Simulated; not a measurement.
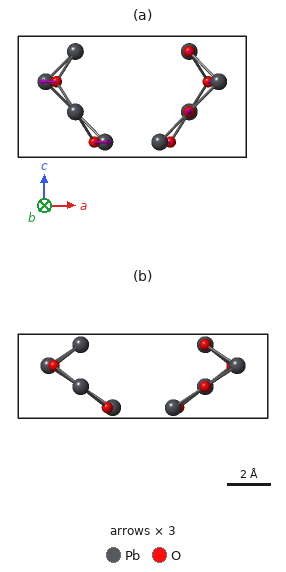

The structure of crystalline PbO (a generated structure, set up in I-42d) before (top) and after (bottom) a relaxation, at one scale. The purple arrows give the displacements (the part carried along by the change of the cell is left out), magnified 3 times.

Style: ball-and-stick. Shown: the conventional cell (2 times the calculation's cell), along the b axis. Lengths and directions refer to the drawn axes.

Method: DFT PBE, scalar-relativistic, plane waves, PAW. Set-up: plane-wave cutoff 420 eV; k-point mesh 6 × 6 × 6; occupations gaussian; smearing width 0.02 eV; no spin polarisation; cell and atoms relaxed; force threshold 0.01 eV/Å; at most 80 steps.

Describe what moved and what it gained.

The largest moves relative to the cell, 0.28 Å, are those of O atoms. By element the largest moves are O 0.28 Å, Pb 0.02 Å. The volume changes by −16.8 %, with a = b 10.643 → 11.642 Å (+9.4 %), c 5.640 → 3.923 Å (−30.4 %). Near-neighbour distances that change, for instance: O–Pb 2.163 → 2.179 Å. Among the angles between lasting bonds that change: Pb–O–Pb 131.7° → 110.3°, O–Pb–O 100.7° → 93.3°. The space group stays I-42d (No. 122). The energy falls by 0.343 eV per cell of the calculation in 13 accepted moves (18 points after the start). The largest force component goes from 0.038 to 0.002 eV/Å. The pressure goes from −0.03 to 0.02 GPa. The line search rejected the trial steps at points 2, 10 of the run, counted from 0. At 3 points the geometry stayed and the basis and grid were re-selected for the new cell (energy shift of 38.1 meV per cell of the calculation at most each time). Cost: 17 min on 1 thread of Arm Neoverse V1 (shared host), peak memory 0.74 GiB.
